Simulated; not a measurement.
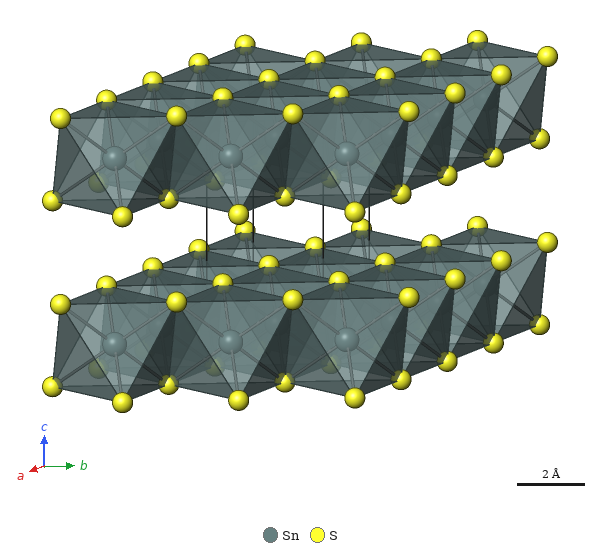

Fig. 1: The structure as given in the input (polyhedral view of the cell of the calculation, repeated 3 × 2 × 1, seen slightly off an axis; polyhedra are completed across the faces of the cell).

# Geometry relaxation, with input and output: SnS₂ (part 1 of 2)

- system: SnS₂ (P-3m1, 3 atoms in the cell)
- method: DFT PBE, scalar-relativistic, plane waves, PAW, no spin polarisation

Log:
```
Engine: dft, x86_64-unknown-linux-gnu
Pseudopotentials: kind: paw
Pseudopotential: Sn, paw, valence charge 14, recommended cutoff 420 eV (normal), Sn.paw
Pseudopotential: S, paw, valence charge 6, recommended cutoff 420 eV (normal), S.paw
Functional definition: PBE
  parameter kappa = 0.804
  parameter beta = 0.06672455060314922
  exchange = pbe_x(kappa = kappa, mu = beta*pi^2/3)
  correlation = pbe_c(beta = beta)
Crystal: 3 atoms, lattice volume = 61.605 Å³
Basis set: ecut = 420 eV, 1177 PW (Γ), exchange–correlation on 48×48×80 points (8 copies of the dense FFT grid, shifted against one another)
Bands: 17, of which v1, the nominal top of the filled ones, is band 13 counted from 1 (12 counted from 0)
Symmetry: 12 space group operations
Space group: P-3m1 (ITA 164), of the structure as read, at distance tolerance 3.9e-5 Å
k-points: 100 of 864
Non-local potential: Sn, projectors of the file, l = 0: 2, l = 1: 2, l = 2: 2, l = 3: 2
Non-local potential: S, projectors of the file, l = 0: 2, l = 1: 2, l = 2: 2
PAW form: soft (Blöchl's): semilocal exchange-correlation on the pseudo side does not see the compensation charge
PAW one-centre angular grid: Sn, 590 points (default); XC on 64 Gauss nodes
PAW one-centre angular grid: S, 110 points (default); XC on 64 Gauss nodes
Initial density: superposition of atomic densities (neutral atoms: chi_scale 0, normalization atom), corrected by the library's trained network
Initial wavefunctions: pseudopotential atomic-orbital guess
Functional: x = pbe(κ = 0.804, μ = 0.2195149727645171), c = pbe(β = 0.06672455060314922)
SCF iter   1: F=—  HF=-7829.114194 eV  |F-HF|=—  |Δ(HF+E_count)|=         —  Δρ=1.40e-3  dr2=1.64e-3  ethr=1.77e-3  ⟨swp⟩=6.3  Hψ=10121  notcnv=0
preconditioner: auto → Resta (q_TF=auto, 2.363 Å⁻¹)  ε∞=3.1  [insulator: Δε(μ)=1.574 eV  Ē_g=16.530 eV  σ=0.050 eV  W_gap=1.00  n_scr=22 (ndim 8)  ℏωp=24.1 eV  f_vac=0.014  D(μ)=0.00/eV (n_scr^D=0)  ε∞_Penn≈3.1]
SCF iter   2: F=—  HF=-7829.112390 eV  |F-HF|=—  |Δ(HF+E_count)|=   1.80e-3  Δρ=7.79e-4  dr2=4.26e-4  ethr=6.30e-6  ⟨swp⟩=2.1  Hψ=3761  notcnv=0
SCF iter   3: F=—  HF=-7829.112420 eV  |F-HF|=—  |Δ(HF+E_count)|=   2.96e-5  Δρ=2.99e-4  dr2=3.53e-5  ethr=1.64e-6  ⟨swp⟩=2.0  Hψ=3000  notcnv=0
SCF iter   4: F=—  HF=-7829.112518 eV  |F-HF|=—  |Δ(HF+E_count)|=   9.79e-5  Δρ=1.39e-4  dr2=7.14e-6  ethr=1.36e-7  ⟨swp⟩=2.5  Hψ=2460  notcnv=0
SCF iter   5: F=—  HF=-7829.112521 eV  |F-HF|=—  |Δ(HF+E_count)|=   3.03e-6  Δρ=1.38e-5  dr2=1.38e-7  ethr=2.75e-8  ⟨swp⟩=2.0  Hψ=2955  notcnv=0
SCF iter   6: F=-7829.112521 eV  HF=-7829.112521 eV  |F-HF|=1.39e-8  |Δ(HF+E_count)|=   1.85e-7  Δρ=3.71e-6  dr2=1.08e-8  ethr=3.85e-10  ⟨swp⟩=6.3  Hψ=7799  notcnv=0
SCF 1 converged in 6 iterations: F = -7829.112521 eV  dr2 = 1.08e-8
  greatest PAW one-centre occupation: 0.993 electrons in one spin orbital (limit 2), on the Sn atom at site 0 (counted from 0), in its partial waves of l = 2
relax step   1: F+E_penalty+E_count = -7829.11252110 eV  Δ(F+E_penalty+E_count) = +0.000e0 eV  max|allowed force component| = 1.095e0 eV/Å  Δτ_max = 0.0000 Å  P = +13.402 GPa  Ω = 61.605 Å³  fix = [volume]  reactions: volume +13.402 GPa  (6 SCF iters, dr2 threshold 1.00e-7 eV, accepted)
Basis set: ecut = 420 eV, 1171 PW (Γ), exchange–correlation on 48×48×80 points (8 copies of the dense FFT grid, shifted against one another)
Initial density: handed on by an earlier stage of this run
Initial wavefunctions: those handed on with the density
iter 1 solved again at ethr=9.55e-5 eV; its pass at ethr=3.10e-3 eV (dr2=2.48e-2 eV) is discarded
SCF iter   1: F=—  HF=-7829.212725 eV  |F-HF|=—  |Δ(HF+E_count)|=         —  Δρ=7.24e-3  dr2=2.44e-2  ethr=9.55e-5  ⟨swp⟩=1.3  Hψ=11782  notcnv=0
preconditioner: auto → Resta (q_TF=auto, 2.363 Å⁻¹)  ε∞=3.3  [insulator: Δε(μ)=0.651 eV  Ē_g=16.071 eV  σ=0.050 eV  W_gap=1.00  n_scr=22 (ndim 8)  ℏωp=24.1 eV  f_vac=0.003  D(μ)=0.00/eV (n_scr^D=0)  ε∞_Penn≈3.3]
SCF iter   2: F=—  HF=-7829.209083 eV  |F-HF|=—  |Δ(HF+E_count)|=   3.64e-3  Δρ=3.97e-3  dr2=6.74e-3  ethr=9.40e-5  ⟨swp⟩=1.5  Hψ=2006  notcnv=0
SCF iter   3: F=—  HF=-7829.208718 eV  |F-HF|=—  |Δ(HF+E_count)|=   3.65e-4  Δρ=4.36e-4  dr2=9.46e-5  ethr=2.59e-5  ⟨swp⟩=2.0  Hψ=2589  notcnv=0
SCF iter   4: F=—  HF=-7829.208806 eV  |F-HF|=—  |Δ(HF+E_count)|=   8.80e-5  Δρ=7.91e-5  dr2=5.37e-6  ethr=3.64e-7  ⟨swp⟩=2.6  Hψ=2598  notcnv=0
SCF iter   5: F=—  HF=-7829.208810 eV  |F-HF|=—  |Δ(HF+E_count)|=   3.57e-6  Δρ=2.69e-5  dr2=3.82e-7  ethr=2.06e-8  ⟨swp⟩=2.0  Hψ=2958  notcnv=0
SCF iter   6: F=-7829.208810 eV  HF=-7829.208810 eV  |F-HF|=1.80e-9  |Δ(HF+E_count)|=   3.50e-7  Δρ=5.77e-6  dr2=2.91e-8  ethr=1.15e-9  ⟨swp⟩=6.7  Hψ=8055  notcnv=0
SCF 2 converged in 6 iterations: F = -7829.208810 eV  dr2 = 2.91e-8
relax step   2: F+E_penalty+E_count = -7829.20881016 eV  Δ(F+E_penalty+E_count) = -9.629e-2 eV  max|allowed force component| = 6.328e-1 eV/Å  Δτ_max = 0.1649 Å  P = +4.918 GPa  Ω = 61.605 Å³  energy of the carried Pulay correction = +4.267e-16 eV  fix = [volume]  reactions: volume +4.918 GPa  (6 SCF iters, dr2 threshold 3.00e-7 eV, accepted)
Basis set: ecut = 420 eV, 1181 PW (Γ), exchange–correlation on 48×48×80 points (8 copies of the dense FFT grid, shifted against one another)
iter 1 solved again at ethr=2.53e-5 eV; its pass at ethr=3.10e-3 eV (dr2=6.59e-3 eV) is discarded
SCF iter   1: F=—  HF=-7829.243480 eV  |F-HF|=—  |Δ(HF+E_count)|=         —  Δρ=3.19e-3  dr2=6.69e-3  ethr=2.53e-5  ⟨swp⟩=1.6  Hψ=11518  notcnv=0
preconditioner: auto → Resta (q_TF=auto, 2.363 Å⁻¹)  ε∞=3.2  [insulator: Δε(μ)=0.828 eV  Ē_g=16.176 eV  σ=0.050 eV  W_gap=1.00  n_scr=22 (ndim 8)  ℏωp=24.1 eV  f_vac=0.006  D(μ)=0.00/eV (n_scr^D=0)  ε∞_Penn≈3.2]
SCF iter   2: F=—  HF=-7829.241778 eV  |F-HF|=—  |Δ(HF+E_count)|=   1.70e-3  Δρ=1.68e-3  dr2=1.74e-3  ethr=2.53e-5  ⟨swp⟩=1.5  Hψ=1918  notcnv=0
SCF iter   3: F=—  HF=-7829.241318 eV  |F-HF|=—  |Δ(HF+E_count)|=   4.60e-4  Δρ=2.97e-4  dr2=8.99e-5  ethr=6.69e-6  ⟨swp⟩=2.8  Hψ=2471  notcnv=0
SCF iter   4: F=—  HF=-7829.241410 eV  |F-HF|=—  |Δ(HF+E_count)|=   9.19e-5  Δρ=1.16e-4  dr2=6.36e-6  ethr=3.46e-7  ⟨swp⟩=2.5  Hψ=2675  notcnv=0
SCF iter   5: F=-7829.241414 eV  HF=-7829.241414 eV  |F-HF|=3.25e-9  |Δ(HF+E_count)|=   4.13e-6  Δρ=2.12e-5  dr2=2.08e-7  ethr=1.15e-9  ⟨swp⟩=4.6  Hψ=9510  notcnv=0
SCF 3 converged in 5 iterations: F = -7829.241414 eV  dr2 = 2.08e-7
relax step   3: F+E_penalty+E_count = -7829.24141435 eV  Δ(F+E_penalty+E_count) = -3.260e-2 eV  max|allowed force component| = 3.111e-2 eV/Å  Δτ_max = 0.0424 Å  P = +6.619 GPa  Ω = 61.605 Å³  energy of the carried Pulay correction = -1.552e-17 eV  fix = [volume]  reactions: volume +6.619 GPa  (5 SCF iters, dr2 threshold 3.00e-7 eV, accepted)
Basis set: ecut = 420 eV, 1183 PW (Γ), exchange–correlation on 48×48×80 points (8 copies of the dense FFT grid, shifted against one another)
iter 1 solved again at ethr=8.37e-7 eV; its pass at ethr=3.10e-3 eV (dr2=2.18e-4 eV) is discarded
SCF iter   1: F=—  HF=-7829.243489 eV  |F-HF|=—  |Δ(HF+E_count)|=         —  Δρ=6.26e-4  dr2=2.04e-4  ethr=8.37e-7  ⟨swp⟩=2.6  Hψ=12160  notcnv=0
preconditioner: auto → Resta (q_TF=auto, 2.363 Å⁻¹)  ε∞=3.2  [insulator: Δε(μ)=0.853 eV  Ē_g=16.205 eV  σ=0.050 eV  W_gap=1.00  n_scr=22 (ndim 8)  ℏωp=24.1 eV  f_vac=0.007  D(μ)=0.00/eV (n_scr^D=0)  ε∞_Penn≈3.2]
SCF iter   2: F=—  HF=-7829.243554 eV  |F-HF|=—  |Δ(HF+E_count)|=   6.52e-5  Δρ=3.46e-4  dr2=4.80e-5  ethr=7.85e-7  ⟨swp⟩=2.1  Hψ=2026  notcnv=0
SCF iter   3: F=—  HF=-7829.243560 eV  |F-HF|=—  |Δ(HF+E_count)|=   5.86e-6  Δρ=5.54e-5  dr2=1.42e-6  ethr=1.85e-7  ⟨swp⟩=2.0  Hψ=2257  notcnv=0
SCF iter   4: F=-7829.243561 eV  HF=-7829.243561 eV  |F-HF|=1.37e-8  |Δ(HF+E_count)|=   8.72e-7  Δρ=1.16e-5  dr2=1.00e-7  ethr=1.15e-9  ⟨swp⟩=6.9  Hψ=8695  notcnv=0
SCF 4 converged in 4 iterations: F = -7829.243561 eV  dr2 = 1.00e-7
relax step   4: F+E_penalty+E_count = -7829.24356113 eV  Δ(F+E_penalty+E_count) = -2.147e-3 eV  max|allowed force component| = 8.093e-4 eV/Å  Δτ_max = 0.0088 Å  P = +7.011 GPa  Ω = 61.605 Å³  energy of the carried Pulay correction = +1.381e-15 eV  fix = [volume]  reactions: volume +7.011 GPa  (4 SCF iters, dr2 threshold 3.00e-7 eV, accepted)
Basis set: ecut = 420 eV, 1183 PW (Γ), exchange–correlation on 50×50×80 points (8 copies of the dense FFT grid, shifted against one another)
Initial wavefunctions: pseudopotential atomic-orbital guess (no wavefunctions were taken with the density)
iter 1 solved again at ethr=2.95e-7 eV; its pass at ethr=3.10e-3 eV (dr2=7.68e-5 eV) is discarded
SCF iter   1: F=—  HF=-7829.243702 eV  |F-HF|=—  |Δ(HF+E_count)|=         —  Δρ=4.83e-5  dr2=2.54e-7  ethr=2.95e-7  ⟨swp⟩=3.5  Hψ=15062  notcnv=0
preconditioner: auto → Resta (q_TF=auto, 2.363 Å⁻¹)  ε∞=3.2  [insulator: Δε(μ)=0.856 eV  Ē_g=16.206 eV  σ=0.050 eV  W_gap=1.00  n_scr=22 (ndim 8)  ℏωp=24.1 eV  f_vac=0.007  D(μ)=0.00/eV (n_scr^D=0)  ε∞_Penn≈3.2]
SCF iter   2: F=—  HF=-7829.243760 eV  |F-HF|=—  |Δ(HF+E_count)|=   5.88e-5  Δρ=2.55e-5  dr2=6.23e-8  ethr=9.75e-10  ⟨swp⟩=2.5  Hψ=2988  notcnv=0
SCF iter   3: F=—  HF=-7829.243761 eV  |F-HF|=—  |Δ(HF+E_count)|=   3.14e-7  Δρ=4.27e-6  dr2=4.81e-9  ethr=2.40e-10  ⟨swp⟩=2.0  Hψ=2510  notcnv=0
SCF iter   4: F=-7829.243761 eV  HF=-7829.243761 eV  |F-HF|=5.34e-10  |Δ(HF+E_count)|=   9.14e-9  Δρ=6.97e-7  dr2=3.08e-10  ethr=1.85e-12  ⟨swp⟩=3.8  Hψ=7354  notcnv=0
SCF 5 converged in 4 iterations: F = -7829.243761 eV  dr2 = 3.08e-10
relax step   5: F+E_penalty+E_count = -7829.24376070 eV  Δ(F+E_penalty+E_count) = -1.996e-4 eV  max|allowed force component| = 5.579e-4 eV/Å  Δτ_max = 0.0000 Å  P = +7.000 GPa  Ω = 61.605 Å³  fix = [volume]  reactions: volume +7.000 GPa  stress off target by 9.74e-2 GPa on what of the cell is left free  SCF on the basis re-selected at this cell (its energy is not comparable with the rows above)  (4 SCF iters)
```

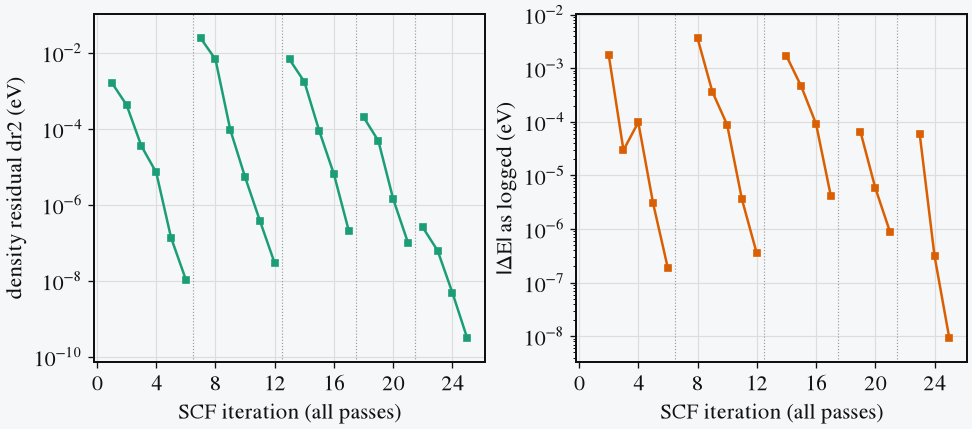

Fig. 2: Convergence of the self-consistent field: density residual dr2 and size of the energy change against the SCF iteration. The dotted lines part the SCF passes of the relaxation: geometry steps, rejected trials and re-solves on a re-selected basis. The 5 passes take 4 to 6 iterations each, 25 in all.

Time and hardware: the PBE fixed-volume relaxation behind this (3 atoms in its input) took 49 s on 4 threads of Intel Xeon at 2.5 GHz (Skylake/Cascade Lake), with a peak memory of 0.47 GiB. The command was `dft run input.yaml --threads 4 --pin off --max-ram 8192MiB --backend cpu --events-out ev --progress --plain --runs-dir out`. The host was shared, and the program was a development build.
